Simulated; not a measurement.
MnCl$_{2}$

```yaml
crystal:
  lattice:
    - [6.04624, 0.00000, 0.00000]
    - [0.00000, 6.04624, 0.00000]
    - [0.00000, 0.00000, 3.97451]
  atoms:
    - { symbol: Mn, position: [0.00000, 0.00000, 0.00000] }
    - { symbol: Mn, position: [0.50000, 0.50000, 0.50000] }
    - { symbol: Cl, position: [0.30400, 0.30400, 0.00000] }
    - { symbol: Cl, position: [0.69600, 0.69600, 0.00000] }
    - { symbol: Cl, position: [0.80400, 0.19600, 0.50000] }
    - { symbol: Cl, position: [0.19600, 0.80400, 0.50000] }
```

Space group P4₂/mnm; built by placing these elements on a known structure type; Hubbard U of 1.63 eV on Mn d only; site moments Mn: +4.5 μB and −4.5 μB in one cell of 6 atoms (antiferromagnetic in this solution, which needn't be the ground state, with nearest magnetic neighbours parallel and the sign changing further off); the program warned that a starting moment wasn't kept; spin-polarised.

Level of theory: DFT, PAW plane waves, PBE+U.

Q: Predict the electron localisation function between the atoms.

A: Mn–Cl (2.60 Å): the ELF peaks at about 0.90 in the valence shell of Cl, 0.8 Å from its nucleus, and drops to about 0.10 between the two atoms: no shared electron pair shows on this line.

Q: Metal or insulator at this level of theory?

A: It is gapped, with a Kohn–Sham gap of 3.1 eV on the k-point mesh, an upper bound to the gap of this method.

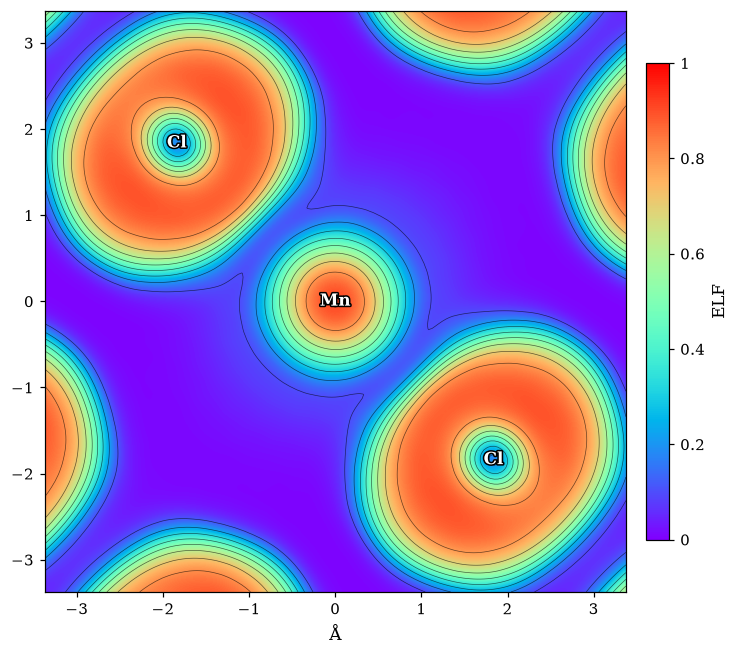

Computed electron localisation function on the (001) plane of the conventional cell. 

Cost: the run behind this (6 atoms in its input) took 1.7 min of wall time on one thread (processor not recorded). The program was a development build.
